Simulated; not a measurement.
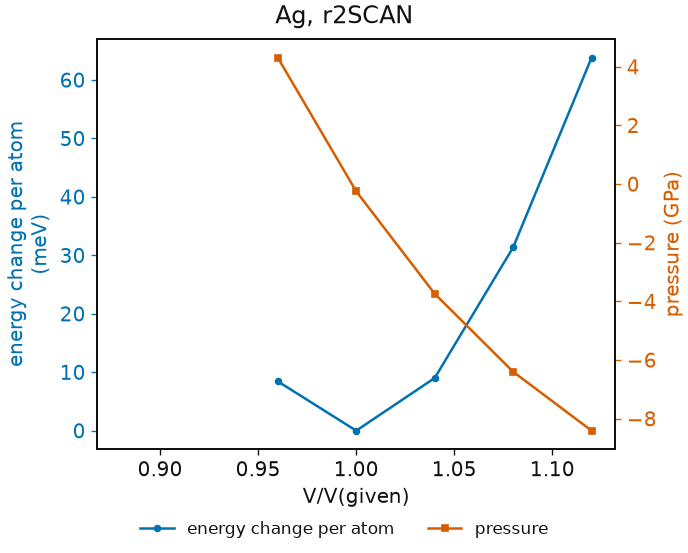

The picture above shows the energy change per atom and pressure against V/V(given) for Ag, space group Im-3m (No. 229).

Cell as given: a = 2.830 Å, b = 2.830 Å, c = 2.830 Å, α = 109.47°, β = 109.47°, γ = 109.47°; 1 atom.

Calculation: plane-wave DFT, scalar-relativistic PAW made under PBE with cores redone for the functional, no dispersion; the given relaxed cell is scaled uniformly, energy at zero smearing counts from the unscaled cell, pressure at the given Fermi-Dirac smearing is positive in compression. Level: r2SCAN, no spin polarisation.

wave cutoff 500 eV; smearing width 0.1 eV; k mesh 15×15×15.

V(given) is 17.45 Å³/atom.

The points at V/V(given) 0.88 and 0.92 are left out of the plot. What values does the calculation give there?

| V/V(given) | energy change per atom (meV) | pressure (GPa) |
| --- | --- | --- |
| 0.88 | 100 | 18.02 |
| 0.92 | 40 | 10.26 |

Run times: 7 timed runs behind this (r2SCAN equation of state) took 4.3 to 6.6 s of wall time each (median 6.5 s), on one thread of Intel Xeon Platinum 8259CL (Skylake/Cascade Lake). The hosts were shared with other jobs. The program was a development build.
